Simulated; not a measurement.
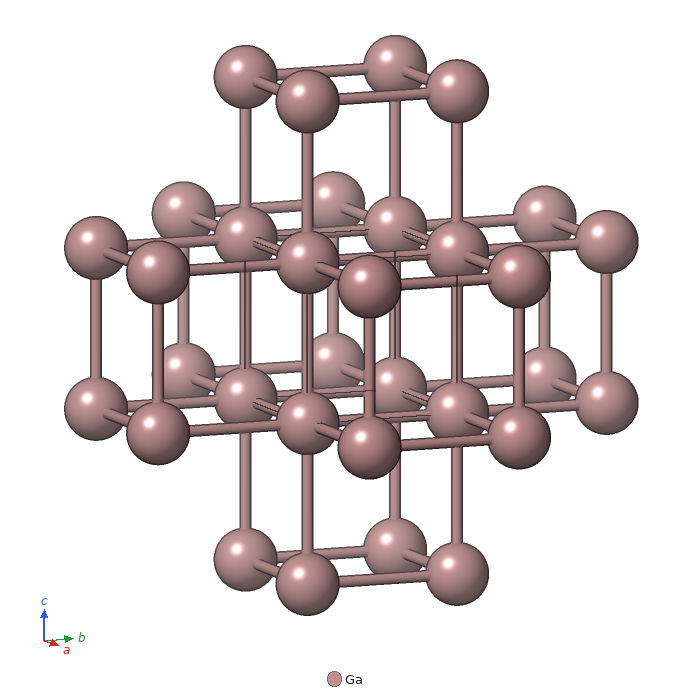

Drawn in the ball-and-stick manner and seen slightly off an axis. The edges of the unit cell are marked. Atoms of adjacent cells appear where they bond to atoms in the box.

Ga, a = 2.712 Å, b = 2.712 Å, c = 2.732 Å, α = 90.00°, β = 90.00°, γ = 90.00°. Strictly the space group is P4/mmm (No. 123, within 0.01 Å). It is a distorted form of a primitive cubic structure, space group Pm-3m (No. 221) within 0.25 Å: simple cubic (α-Po type). Starting structure: a random cell made by a generator, so it need not be a real form of the element. Earlier steps of the study, as a rule a relaxation of our own, may have changed the cell and positions, so they can lie some per cent off the listed ones. It went into a calculation with the program.

This one geometry was computed with an electronic-structure code (DFT, plane waves, PAW) at three levels of theory: PBE, r2SCAN and LDA.

> Which level gives the highest pressure at this volume, and what does that say about its equilibrium volume?

Highest: PBE (0.0 GPa), which points to the largest equilibrium volume. Lowest, with the smallest volume: LDA (-5.1 GPa). Levels within 0.5 GPa of each other can't be told apart.

> How does the band gap change with the level of theory?

All levels give a metal.

> Collect the results in a table.

| level | cutoff (eV) | k-mesh of the run's cell | gap (eV) | pressure (GPa) |
| --- | --- | --- | --- | --- |
| PBE | 420 | 20×20×22 | metal | 0.0 |
| r2SCAN | 500 | 20×20×22 | metal | -2.6 |
| LDA | 420 | 20×20×22 | metal | -5.1 |

Gaps are taken on the k-mesh or band path of each run.

Wall time of the runs: PBE single point, 46 s; LDA single point, 47 s; r2SCAN single point, 83 s. They ran on one thread of Arm Neoverse N1. Launch command: `dft run input.yaml --threads 1 --pin off --max-ram 2560MiB --backend cpu --events-out ev --progress --plain --runs-dir out`. The times give a sense of scale, and aren't a controlled comparison. The hosts were shared, and the program was a development build.
